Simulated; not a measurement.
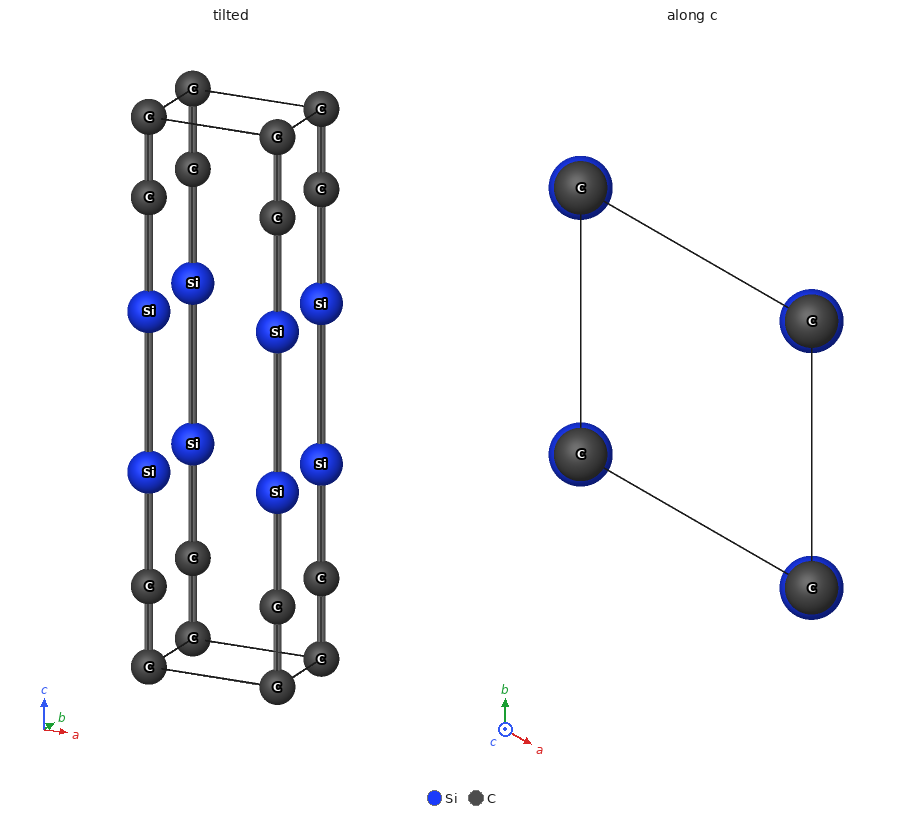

The figure gives a ball-and-stick picture of the atoms, viewed slightly off an axis and along the c axis. Atoms at the boundary of the conventional unit cell (the box) are drawn once for each face, edge or corner they touch. Cell: a = 2.81 Å, b = 2.81 Å, c = 8.72 Å, α = 90.00°, β = 90.00°, γ = 120.00°.

It goes back to a structure type filled with these elements by a generator (whether the compound takes this form wasn't checked). Earlier steps of the study may have refined or changed the cell and positions. It went into a calculation with the program.

Question: Describe the crystal.

Answer: The material is Si2C3. Its lattice is primitive hexagonal, its space group P6/mmm (No. 191). The cell comprises 1 formula unit: 2 Si, 3 C. The numbers of neighbours within bonding distance are Si 2 and C 2.

Run with DFT PBE, scalar-relativistic, plane waves, PAW and these settings: a cutoff energy of 420 eV, k-grid 18×18×6, Gaussian smearing of 0.1 eV, no spin polarisation.

Question: Predict the gap.

Answer: No gap: in this calculation bands cross the Fermi level.

Question: Predict the Bader charges.

Answer: Si +0.75 e; C -0.68 to -0.13 e.

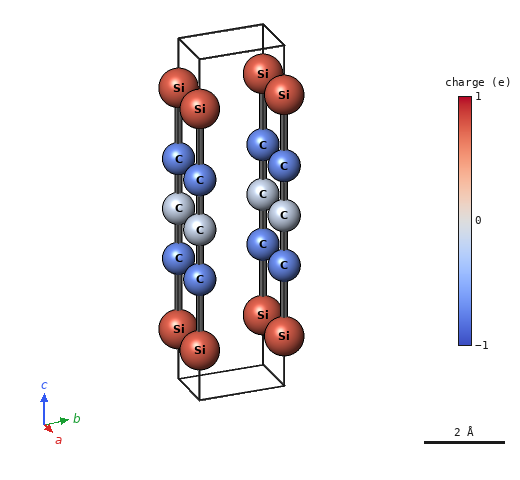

The atoms coloured by those charges. The run's cell of 5 atoms is drawn, so axes and origin can differ from the first picture.

Question: Are forces and stress small enough to call this relaxed?

Answer: Yes. All forces vanish to within 0.01 eV/Å. The pressure is 0.0 GPa, close to zero.

Time and hardware: the PBE single point behind this (5 atoms in its input) needed 83 s (wall time) on one thread of Intel Xeon at 2.7 GHz, with a peak memory of 0.49 GiB. The command was `dft run input.yaml --threads 1 --pin off --max-ram 2560MiB --backend cpu --events-out ev --progress --plain --runs-dir out`. The host was shared, so the time is rough. The program was a development build.
